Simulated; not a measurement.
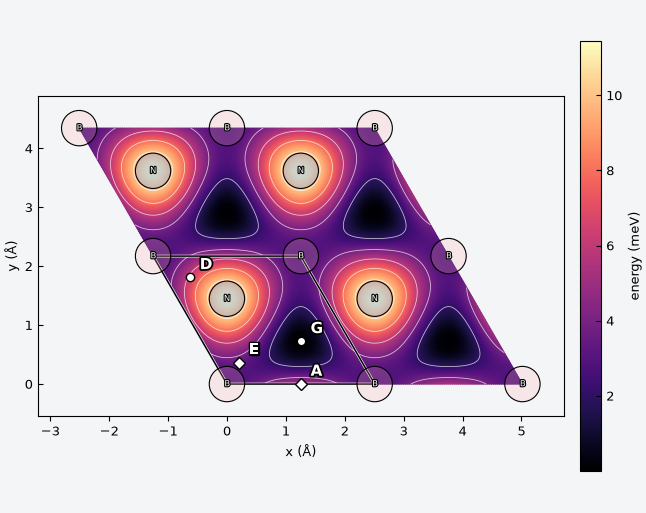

CO on a two-dimensional sheet of BN of the honeycomb type (8 atoms of substrate and one adsorbate in a 2 × 2 cell). CO (O end down) is moved over the surface cell at a fixed height above a rigid substrate; the origin of the map has the adsorbate above B1; the height is held at 3.20 Å. Places are given modulo a cell vector. The map is drawn in real space over the plane of the surface. The scan uses a 6 × 6 grid; 10 points were computed and 26 follow by symmetry. Places are given in fractions of the 1 × 1 surface cell. All energies are given in meV relative to the lowest grid point. At a fixed height the lowest place need not be the adsorption site. Computed with an electronic-structure code, DFT PBE+D3(BJ), scalar-relativistic, plane waves, PAW. Settings: cutoff 420 eV, k-mesh 6×6×1, gaussian smearing 0.05 eV, no spin polarisation.

In the figure: a smooth colour map with a few white contour lines, labelled circles for the atoms of the top layer, the outline of one cell of the 2 × 2 shown, lettered points. Between grid points the surface is interpolated.

Q: Is E the lowest point of the computed grid?

A: No. E lies 3.4 meV above the lowest grid point, which is at a sixfold hollow (B–B–B–N–N–N), (4/6, 2/6) of the cell vectors.

Q: What kind of point is each of A, D, G: minimum, saddle, maximum or slope?

A: A: on a slope; D: on a slope; G: minimum. (In these two coordinates alone; a stationary point may lie a little off the grid point.)

Q: Rank the lettered points by energy, lowest first.

A: G (0.0 meV), E (3.4 meV), A (5.4 meV), D (6.3 meV).

PAW datasets: the set soft_1.

Time and hardware: the run behind this (10 atoms in its input) took 3.8 min on one thread of Arm Neoverse V1. Launch command: `dft run input.yaml --threads 1 --pin off --max-ram 3072MiB --backend cpu --events-out ev --progress --plain --runs-dir out`. The host was shared, so the time is rough. The program was a development build.
